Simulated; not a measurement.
**Single-point calculation, with input and output: LaTe2**

- system: LaTe2 (6 atoms in the cell)
- method: DFT, PBE, plane waves, PAW, Ueff = 3 eV on La f, no spin polarisation

The structure was built on a prototype by a generator; it need not be a known phase. Figures and captions count atoms from 1; the log counts them from 0 in places.

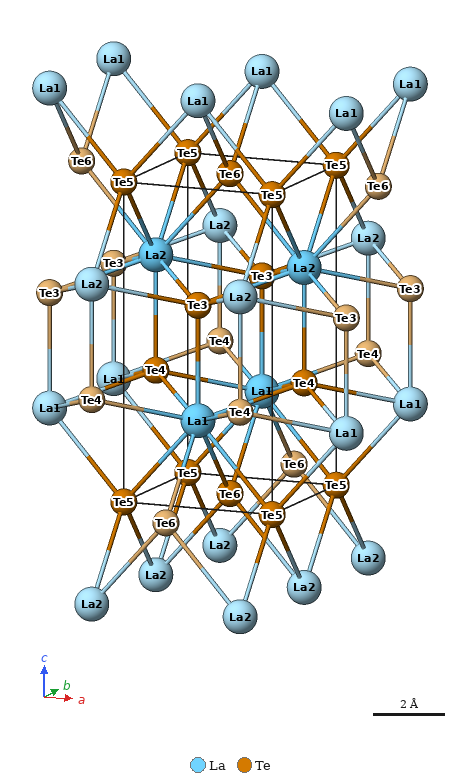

Fig. 1: The structure (ball-and-stick view of the cell of the calculation, seen slightly off an axis; neighbours outside the cell are drawn fainter; atoms are numbered from 1 in the order of the input). An atom can appear more than once, as a periodic image.

## Input file
```yaml
crystal:
  lattice:
    - [4.551687634814, 3.985611760623e-34, 0.0]
    - [3.985611760623e-34, 4.551687634814, 0.0]
    - [0.0, 0.0, 9.193401104871]
  atoms:
    - { symbol: La, position: [0.5, 7.897973231277e-37, 0.2736640530745] }
    - { symbol: La, position: [-9.971191204487e-37, 0.5, 0.7263359469255] }
    - { symbol: Te, position: [0.5, -9.477567877533e-37, 0.6342912741473] }
    - { symbol: Te, position: [-2.260794837453e-36, 0.5, 0.3657087258527] }
    - { symbol: Te, position: [2.004110707437e-36, -1.184695984692e-36, -6.886485320488e-20] }
    - { symbol: Te, position: [0.5, 0.5, -6.886485320488e-20] }
basis:
  ecutwfc: 420
  ecutrho_ratio: 4
kpoints:
  mp_grid: { grid: [9, 9, 6] }
hamiltonian:
  xc: pbe
  hubbard: { sites: [{ species: La, l: f, u_eff: 3.0 }], double_counting: fll }
scf:
  occupations: { method: gaussian, width: 0.05 }
output:
  forces: true
  stress: true
  write_density: true
  write_potential: true
  elf: true
  volumetric_format: npy
```

Command:
```bash
dft run input.yaml --threads 8 --pin off --max-ram 12288MiB --backend cpu --events-out ev --progress --plain --runs-dir out
```

## Log
```
La: projections on atomic orbitals take those of the free atom [Kr 4d10] 4f0 5s2 5p6 5d1 6s2, of charge +0.00 (hamiltonian.pseudopotentials.projection_atoms); the dataset's partial waves leave at most 1.9e-5 of an orbital's norm unspanned inside its sphere
Te: projections on atomic orbitals take those of the free atom [Kr] 4d10 5s2 5p4, of charge +0.00 (hamiltonian.pseudopotentials.projection_atoms); the dataset's partial waves leave at most 7.8e-6 of an orbital's norm unspanned inside its sphere
Engine: dft, aarch64-unknown-linux-gnu
Pseudopotentials: kind: paw
Pseudopotential: La, paw, valence charge 11, recommended cutoff 420 eV (normal), La.paw
Pseudopotential: Te, paw, valence charge 16, recommended cutoff 420 eV (normal), Te.paw
Functional definition: PBE
  parameter kappa = 0.804
  parameter beta = 0.06672455060314922
  exchange = pbe_x(kappa = kappa, mu = beta*pi^2/3)
  correlation = pbe_c(beta = beta)
Crystal: 6 atoms, lattice volume = 190.468 Å³
Basis set: ecut = 420 eV, 3711 PW (Γ), exchange–correlation on 64×64×128 points (8 copies of the dense FFT grid, shifted against one another)
Bands: 52, of which v1, the nominal top of the filled ones, is band 43 counted from 1 (42 counted from 0)
Symmetry: 16 space group operations
Space group: P4/nmm (ITA 129), of the structure as read, at distance tolerance 5.8e-5 Å
k-points: 60 of 486
Non-local potential: La, projectors of the file, l = 0: 3, l = 1: 2, l = 2: 2, l = 3: 3
Non-local potential: Te, projectors of the file, l = 0: 2, l = 1: 2, l = 2: 2, l = 3: 2
PAW form: soft (Blöchl's): semilocal exchange-correlation on the pseudo side does not see the compensation charge
PAW one-centre angular grid: La, 590 points (default); XC on 64 Gauss nodes
PAW one-centre angular grid: Te, 590 points (default); XC on 64 Gauss nodes
Initial density: superposition of atomic densities (chi_scale 0.1, normalization cell, long waves of neutral atoms under a Hubbard term (reshape's long-wave potential 0.15 eV rms, cloud 3.45 Å wide))
Initial wavefunctions: pseudopotential atomic-orbital guess
Functional: x = pbe(κ = 0.804, μ = 0.2195149727645171), c = pbe(β = 0.06672455060314922)
SCF iter   1: F=—  HF=-40430.432943 eV  |F-HF|=—  |Δ(HF+E_count)|=         —  Δρ=3.94e-2  dr2=1.43e1  ethr=3.10e-3  ⟨swp⟩=7.3  Hψ=12607  notcnv=0
preconditioner: auto → Kerker (q_TF=auto, 2.390 Å⁻¹)  [metal: Δε(μ)=0.017 eV  Ē_g=5.650 eV  σ=0.050 eV  W_gap=0.19  n_scr=46 (ndim 8)  ℏωp=14.7 eV  f_vac=0.000  D(μ)=3.77/eV (n_scr^D=16)]
SCF iter   2: F=—  HF=-40428.572479 eV  |F-HF|=—  |Δ(HF+E_count)|=    1.86e0  Δρ=1.95e-2  dr2=3.86e0  ethr=3.10e-3  ⟨swp⟩=6.9  Hψ=6499  notcnv=0  defer=225
SCF iter   3: F=—  HF=-40427.965583 eV  |F-HF|=—  |Δ(HF+E_count)|=   6.07e-1  Δρ=6.04e-3  dr2=5.87e-1  ethr=3.10e-3  ⟨swp⟩=5.3  Hψ=5276  notcnv=0  defer=240
SCF iter   4: F=—  HF=-40427.884310 eV  |F-HF|=—  |Δ(HF+E_count)|=   8.13e-2  Δρ=2.78e-3  dr2=9.27e-2  ethr=6.82e-4  ⟨swp⟩=5.2  Hψ=4787  notcnv=0  defer=235
SCF iter   5: F=—  HF=-40427.870896 eV  |F-HF|=—  |Δ(HF+E_count)|=   1.34e-2  Δρ=7.98e-4  dr2=2.69e-3  ethr=1.08e-4  ⟨swp⟩=4.8  Hψ=4845  notcnv=0  defer=242
SCF iter   6: F=—  HF=-40427.870859 eV  |F-HF|=—  |Δ(HF+E_count)|=   3.68e-5  Δρ=2.48e-4  dr2=8.02e-4  ethr=3.13e-6  ⟨swp⟩=2.1  Hψ=4003  notcnv=0  defer=241
SCF iter   7: F=—  HF=-40427.870794 eV  |F-HF|=—  |Δ(HF+E_count)|=   6.51e-5  Δρ=1.35e-4  dr2=1.18e-4  ethr=9.32e-7  ⟨swp⟩=3.0  Hψ=4938  notcnv=0  defer=241
SCF iter   8: F=—  HF=-40427.870790 eV  |F-HF|=—  |Δ(HF+E_count)|=   4.18e-6  Δρ=4.93e-5  dr2=1.07e-5  ethr=1.37e-7  ⟨swp⟩=2.0  Hψ=4847  notcnv=0  defer=241
SCF iter   9: F=—  HF=-40427.870882 eV  |F-HF|=—  |Δ(HF+E_count)|=   9.21e-5  Δρ=1.33e-5  dr2=5.00e-7  ethr=1.25e-8  ⟨swp⟩=3.0  Hψ=5998  notcnv=0  defer=241
SCF iter  10: F=-40427.870882 eV  HF=-40427.870882 eV  |F-HF|=1.30e-8  |Δ(HF+E_count)|=   3.04e-7  Δρ=5.54e-6  dr2=9.48e-8  ethr=1.16e-10  ⟨swp⟩=31.0  Hψ=32281  notcnv=0
SCF 1 converged in 10 iterations: F = -40427.870882 eV  dr2 = 9.48e-8
  greatest PAW one-centre occupation: 0.998 electrons in one spin orbital (limit 2), on the Te atom at site 5 (counted from 0), in its partial waves of l = 2
```

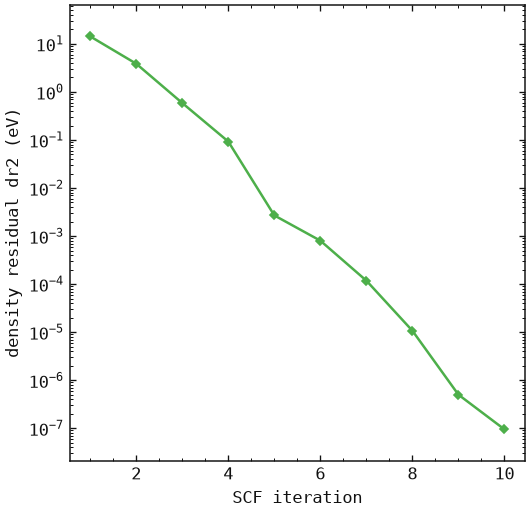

Fig. 2: Convergence of the self-consistent field: density residual dr2 against the SCF iteration. The residual falls at every step.

```
SCF converged after 10 iterations
Free energy (F): -40427.870882 eV
Harris-Foulkes:  -40427.870882 eV  (|F-HF|=1.30e-8)
Internal energy: -40427.868265 eV  (E = F + TS)
E sigma→0 (E₀):  -40427.869574 eV
Entropy (-TS):   -0.002618 eV (-0.436 meV/atom)
Fermi energy:    11.080328 eV
--- Per-component energies (eV) ---
  E_band       = -1007.319745
  E_kinetic    = 1107.194989
  E_local      = -5561.362560  (includes V_loc(G=0)·N_el)
  E_nonlocal   = -1051.440898
  E_hartree    = 3430.618345
  E_xc         = -778.520020
  E_vxc        = -715.328717  (∫ρ·V_xc dr)
  E_hubbard    = 0.407046  (on-site DFT+U / exact-exchange correction)
  E_vhub       = 0.402503  (the Hubbard potential's part of the band-sum identity)
  E_paw        = -29482.125360  (= ΣΔE_a)
  E_vpaw       = -1648.030841  (= ΣTr[D̂ρ^β])
  E_aug_tail   = -0.000676  (compensation charges beyond the density's cutoff)
  E_ewald      = -8092.639130
  E_smearing   = -0.002618  (= −TS)
  E_closure    = 0.000000  (closes the sum)
  Σ components = -40427.870882   (vs F -40427.870882, Δ=0.00e0)
--- Forces (eV/Å), atoms counted from 1 ---
  atom   1  La     0.00000000     0.00000000    -0.03768611
  atom   2  La     0.00000000     0.00000000     0.03768611
  atom   3  Te     0.00000000     0.00000000    -0.04459942
  atom   4  Te     0.00000000     0.00000000     0.04459942
  atom   5  Te     0.00000000     0.00000000    -0.00000000
  atom   6  Te     0.00000000     0.00000000    -0.00000000
  max |Σ_I F_I| component: 1.73e-18 eV/Å
--- Stress (GPa, compression-positive) ---
        1.267622       0.000000       0.000000
        0.000000       1.267622       0.000000
        0.000000       0.000000       1.547976
  P = ⅓ Tr σ = 1.3611 GPa (13.611 kbar)
--- Band table (eV; the first three rows and the last of 60) ---
  k-point 0: bands = ["-26.1936", "-26.1704", "-26.1396", "-26.1076", "-26.0756", "-26.0756", "-26.0612", "-26.0612", "-26.0507", "-26.0199", "-25.3080", "-25.3062", "-25.2962", "-25.2954", "-25.2717", "-25.2717", "-25.2697", "-25.2697", "-25.2695", "-25.2672", "-22.4247", "-22.4203", "-6.2610", "-6.0903", "-6.0509", "-6.0509", "-6.0344", "-6.0344", "-1.8369", "0.0669", "0.4243", "1.5528", "6.6435", "6.7304", "6.7304", "7.7160", "8.7534", "8.8352", "8.8352", "9.9880", "9.9880", "10.6786", "10.8294", "11.7705", "11.7705", "12.1072", "12.6455", "12.7971", "12.9097", "13.3743", "13.3743", "13.3805"]
  k-point 1: bands = ["-26.1936", "-26.1704", "-26.1396", "-26.1076", "-26.0756", "-26.0756", "-26.0612", "-26.0612", "-26.0507", "-26.0199", "-25.3080", "-25.3062", "-25.2962", "-25.2954", "-25.2717", "-25.2717", "-25.2697", "-25.2697", "-25.2695", "-25.2672", "-22.4246", "-22.4205", "-6.2505", "-6.1025", "-6.0500", "-6.0500", "-6.0354", "-6.0354", "-1.8185", "0.0107", "0.4557", "1.5528", "6.6388", "6.7313", "6.7313", "7.8384", "8.7386", "8.8235", "8.8235", "10.0050", "10.0050", "10.4006", "10.9120", "11.8016", "11.8016", "12.2339", "12.6589", "12.6721", "12.8914", "13.1960", "13.1960", "13.3896"]
  k-point 2: bands = ["-26.1936", "-26.1704", "-26.1396", "-26.1076", "-26.0756", "-26.0756", "-26.0612", "-26.0612", "-26.0507", "-26.0199", "-25.3080", "-25.3062", "-25.2962", "-25.2953", "-25.2717", "-25.2717", "-25.2697", "-25.2697", "-25.2695", "-25.2672", "-22.4242", "-22.4209", "-6.2214", "-6.1349", "-6.0475", "-6.0475", "-6.0378", "-6.0378", "-1.7800", "-0.0866", "0.5015", "1.5528", "6.6268", "6.7329", "6.7329", "8.1703", "8.7104", "8.8008", "8.8008", "9.8095", "10.0391", "10.0391", "11.1098", "11.8661", "11.8661", "12.3992", "12.5765", "12.6942", "12.8464", "13.0331", "13.0331", "13.3018"]
  k-point 59: bands = ["-26.1570", "-26.1545", "-26.1544", "-26.1534", "-26.0775", "-26.0770", "-26.0605", "-26.0600", "-26.0308", "-26.0298", "-25.3089", "-25.3088", "-25.2948", "-25.2947", "-25.2721", "-25.2720", "-25.2697", "-25.2696", "-25.2676", "-25.2675", "-22.4080", "-22.4079", "-6.1909", "-6.1851", "-6.1834", "-6.1795", "-6.0936", "-6.0923", "-0.2333", "-0.1233", "0.3861", "0.4032", "5.3139", "5.4583", "7.5262", "7.5558", "7.9374", "8.0271", "9.0411", "9.0773", "9.1453", "9.2776", "12.7902", "12.9776", "12.9896", "13.0134", "13.3779", "13.3841", "13.4292", "13.4333", "13.5624", "13.5701"]
Occupation matrices written to [file]
```

## File v_z.tsv
```
# z_ang	v_es[eV]	v_tot[eV]
# format = dft-planar-average/11
# xc	pbe
# density_cutoff_ev	1680
# datasets	La=:simpson_from_first_knot:soft	Te=:simpson_from_first_knot:soft
# lattice	4.551687635	0.000000000	0.000000000
# lattice	0.000000000	4.551687635	0.000000000
# lattice	0.000000000	0.000000000	9.193401105
# sites	6
# site	57	2.275843817	0.000000000	2.515903408
# site	57	0.000000000	2.275843817	6.677497697
# site	52	2.275843817	0.000000000	5.831294101
# site	52	0.000000000	2.275843817	3.362107004
# site	52	0.000000000	-0.000000000	-0.000000000
# site	52	2.275843817	2.275843817	-0.000000000
0.000000	1.064917e1	-1.662430e0
0.143647	1.008476e1	-2.133543e0
0.287294	8.718772e0	-3.207489e0
0.430941	7.317432e0	-4.113663e0
0.574588	6.610948e0	-4.175549e0
0.718234	6.987266e0	-3.121037e0
0.861881	8.320144e0	-1.163972e0
1.005528	9.923931e0	1.019393e0
1.149175	1.093621e1	2.515246e0
1.292822	1.118634e1	3.096738e0
1.436469	1.090270e1	2.942461e0
1.580116	1.010086e1	2.057351e0
1.723763	8.803858e0	4.933603e-1
1.867410	7.249983e0	-1.477982e0
2.011056	5.774056e0	-3.447745e0
2.154703	4.594724e0	-5.137307e0
2.298350	3.644981e0	-6.571919e0
2.441997	2.696998e0	-7.971843e0
2.585644	1.858650e0	-9.192199e0
2.729291	1.527251e0	-9.833302e0
2.872938	2.060675e0	-9.502310e0
3.016585	3.509844e0	-8.075862e0
3.160232	5.544645e0	-5.838831e0
3.303879	7.535711e0	-3.455943e0
3.447525	8.886943e0	-1.586828e0
3.591172	9.421248e0	-4.708650e-1
3.734819	9.499889e0	2.151739e-1
3.878466	9.610792e0	8.179532e-1
4.022113	1.007564e1	1.645247e0
4.165760	1.096353e1	2.884766e0
4.309407	1.204245e1	4.219795e0
4.453054	1.285175e1	5.168746e0
4.596701	1.311364e1	5.479865e0
4.740347	1.285175e1	5.168746e0
4.883994	1.204245e1	4.219795e0
5.027641	1.096353e1	2.884766e0
5.171288	1.007564e1	1.645247e0
5.314935	9.610792e0	8.179532e-1
5.458582	9.499889e0	2.151739e-1
5.602229	9.421248e0	-4.708650e-1
5.745876	8.886943e0	-1.586828e0
5.889523	7.535711e0	-3.455943e0
6.033169	5.544645e0	-5.838831e0
6.176816	3.509844e0	-8.075862e0
6.320463	2.060675e0	-9.502310e0
6.464110	1.527251e0	-9.833302e0
6.607757	1.858650e0	-9.192199e0
6.751404	2.696998e0	-7.971843e0
6.895051	3.644981e0	-6.571919e0
7.038698	4.594724e0	-5.137307e0
7.182345	5.774056e0	-3.447745e0
7.325992	7.249983e0	-1.477982e0
7.469638	8.803858e0	4.933603e-1
7.613285	1.010086e1	2.057351e0
7.756932	1.090270e1	2.942461e0
7.900579	1.118634e1	3.096738e0
8.044226	1.093621e1	2.515246e0
8.187873	9.923931e0	1.019393e0
8.331520	8.320144e0	-1.163972e0
8.475167	6.987266e0	-3.121037e0
8.618814	6.610948e0	-4.175549e0
8.762460	7.317432e0	-4.113663e0
8.906107	8.718772e0	-3.207489e0
9.049754	1.008476e1	-2.133543e0
```

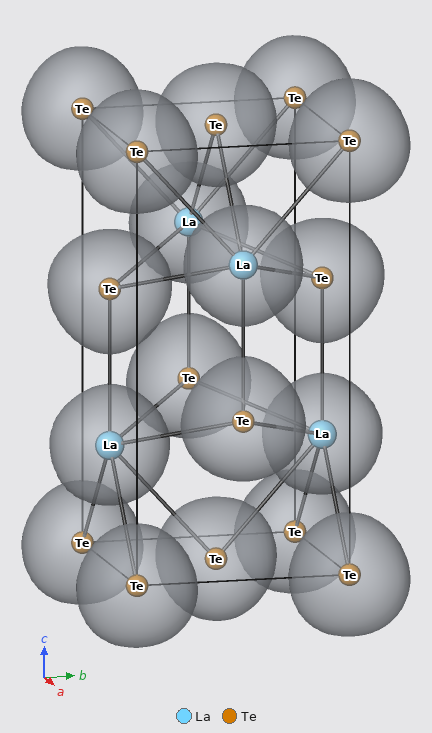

Fig. 3: Isosurface of the valence electron density at 0.3 e/Å³ (grey), seen slightly off an axis. Sticks mark near contacts. The outline is the cell set on symmetry axes. At this value the density breaks into separate islands; it holds about 80 % of the electrons treated as valence (semicore included). It is pinched off along the La–Te (3.32 Å) and La–Te (3.39 Å) contacts. On the grid the lowest density along these lines, outside the cores, is 0.19 e/Å³ (La–Te, 3.32 Å) and 0.16 e/Å³ (La–Te, 3.39 Å). Core electrons are frozen (PAW), so the fields are smoothed inside the atomic spheres.

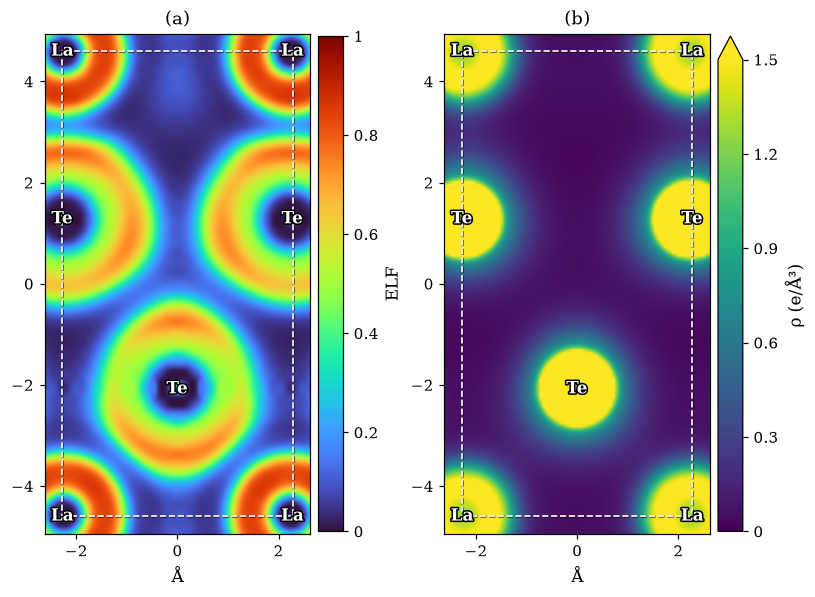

Fig. 4: (a) ELF; (b) valence pseudo-density on the (010) plane of the conventional cell. Atoms in the plane: La and Te. La–Te (3.32 Å): ρ is about 0.2 e/Å³ halfway; the ELF peaks at about 0.80 in the valence shell of Te, 1.3 Å from its nucleus, and drops to about 0.20 between the two atoms; a polar contact without a shared pair, in a metal. La–Te (3.39 Å): ρ at the midpoint is about 0.16 e/Å³; the ELF peaks at about 0.70 in the valence shell of Te, 1.3 Å from its nucleus, and drops to about 0.15 between the two atoms (a polar contact without a shared pair, in a metal). Away from the nuclei the density in this plane falls to 0.03 e/Å³ at its lowest. The strong features right at La lie inside the PAW spheres (semicore, d or f shells) and say nothing about bonding.

## Results in brief

| quantity | value |
| --- | --- |
| outcome | converged |
| space group (tolerance 0.01 Å) | P4/nmm (129) |
| electrons treated | 86 |
| free energy | −40427.8709 eV |
| Fermi energy | 11.080 eV |
| pressure | 1.36 GPa |
| largest force (length of the vector) | 0.045 eV/Å |
| hardware | 8 threads of Arm Neoverse V2, 24 GiB of memory available, shared host |
| wall time | 9.3 s (CPU time 71 s) |
| peak memory | 1.5 GiB |

Settings chosen away from the usual ones: kpoints.mp_grid.grid = [9, 9, 6], hamiltonian.hubbard = {"sites": [{"species": "La", "l": "f", "u_eff": 3.0}], "double_counting": "fll"}.
